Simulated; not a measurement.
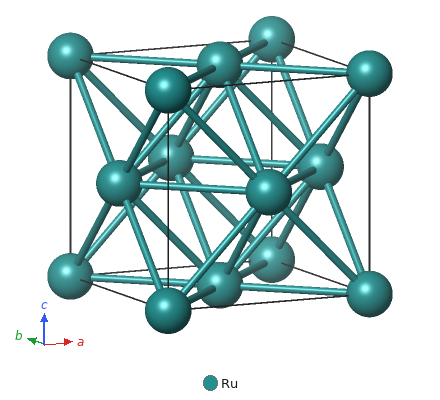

Ru (Fm-3m, No. 225): a calculation's starting geometry; the starting structure was generated, so it need not be a known form of this composition.

```cif
data_structure
_symmetry_space_group_name_H-M 'Fm-3m'
_symmetry_Int_Tables_number 225
_cell_length_a 3.7798
_cell_length_b 3.7798
_cell_length_c 3.7798
_cell_angle_alpha 90.000
_cell_angle_beta 90.000
_cell_angle_gamma 90.000
_cell_volume 54.00
loop_
_atom_site_label
_atom_site_type_symbol
_atom_site_symmetry_multiplicity
_atom_site_Wyckoff_symbol
_atom_site_fract_x
_atom_site_fract_y
_atom_site_fract_z
_atom_site_occupancy
Ru1 Ru 4 a 0.00000 0.00000 0.00000 1
```

What will a HAADF-like image along [221] show? Simulation: incoherent imaging, intensity Z^1.6 per atom, probe width 0.50 Å, thin sample. The probe carries 15 % of its weight in a tail 2.5 times as wide. Shot noise, a slight drift and the speckle of an amorphous layer were added.

The columns repeat on a centred rectangular net of 0.89 × 2.67 Å (plane group c2mm). All columns are alike (Ru). The shortest distance between visible columns is 0.89 Å in projection. Along the beam the structure repeats every 11.34 Å (by the cell; the image doesn't show it).

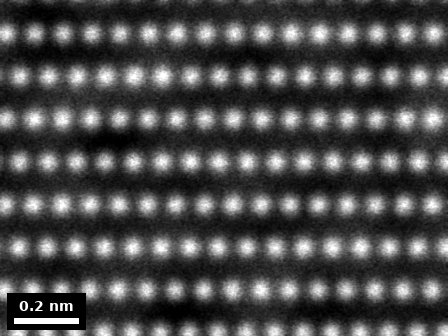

The simulated image.

Timing: the PBE single point behind this took 0.24 s of wall time on 4 threads (processor not recorded). The program was a development build.
